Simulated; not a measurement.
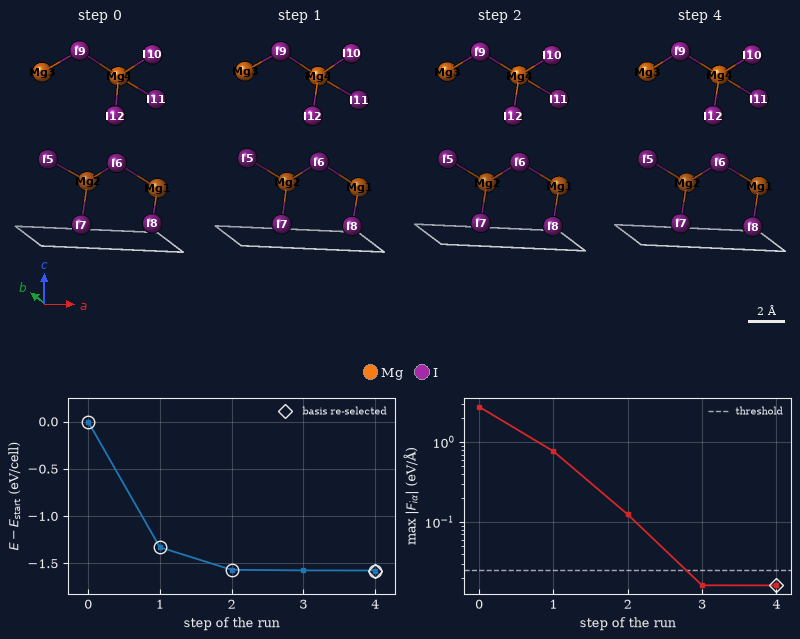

Frames of a relaxation of a free-standing layer of MgI2 (a generated structure, set up in P1) (coarse preliminary run), marked on the history of the run. A ball-and-stick model of the cell of the calculation, outlined in the plane, without the vacuum, seen slightly off an axis.

These are results of DFT PBE+D3(BJ), scalar-relativistic, plane waves, PAW, not measurements. Settings: plane-wave cutoff 420 eV; k-point mesh 4 × 4 × 1; occupations gaussian; smearing width 0.1 eV; no spin polarisation; cell and atoms relaxed; force threshold 0.025 eV/Å; at most 60 steps.

> Describe the path.

The energy falls by 1.575 eV per cell of the calculation in 3 accepted moves (4 points after the start). The largest force component goes from 2.8 to 0.016 eV/Å. At 1 point the geometry stayed and the basis and grid were re-selected for the new cell (energy shift of 1.1 meV per cell of the calculation at most each time). The atom that moves furthest relative to the cell and the layer's centre is Mg3 (0.34 Å within the plane). Largest moves by element: Mg 0.34 Å, I 0.30 Å. In the plane the drawn cell goes a 8.136 → 8.264 Å (+1.6 %), b 4.059 → 4.149 Å (+2.2 %). Some distances before and after: Mg1–I8 2.385 → 2.921 Å, Mg3–I12 3.345 → 2.911 Å, Mg3–I10 2.555 → 2.913 Å, Mg4–I12 2.609 → 2.917 Å. Bond angles that change, for instance: I5–Mg1–I8 162.5° → 179.9°, I5–Mg1–I8 76.9° → 89.4°, I5–Mg1–I8 101.0° → 89.5°. Energy changes below include the shifts from bases selected anew. From step 0 to 1: I8 moves most (0.20 Å), energy −1.329 eV per cell of the calculation. From step 1 to 2: Mg3 moves most (0.17 Å), energy −0.239 eV per cell of the calculation. From step 2 to 4: I10 moves most (0.05 Å), energy −7.3 meV per cell of the calculation.

```json
{"step": "0", "E − E(0), meV/atom": "0.00", "largest force component, eV/Å": "2.7837", "note": ""}
{"step": "1", "E − E(0), meV/atom": "-110.76", "largest force component, eV/Å": "0.7705", "note": ""}
{"step": "2", "E − E(0), meV/atom": "-130.65", "largest force component, eV/Å": "0.1246", "note": ""}
{"step": "3", "E − E(0), meV/atom": "-131.16", "largest force component, eV/Å": "0.0161", "note": ""}
{"step": "4", "E − E(0), meV/atom": "-131.25", "largest force component, eV/Å": "0.0161", "note": "same geometry, new basis"}
```

Cost: a run of the PBE+D3(BJ) cell relaxation behind this (12 atoms in its input) needed 8.6 min of wall time on 4 threads of Arm Neoverse N1, with a peak memory of 3.3 GiB. The command was `dft run input.yaml --threads 4 --pin off --max-ram 8192MiB --backend cpu --events-out ev --progress --plain --runs-dir out`. The host was shared, and the program was a development build.
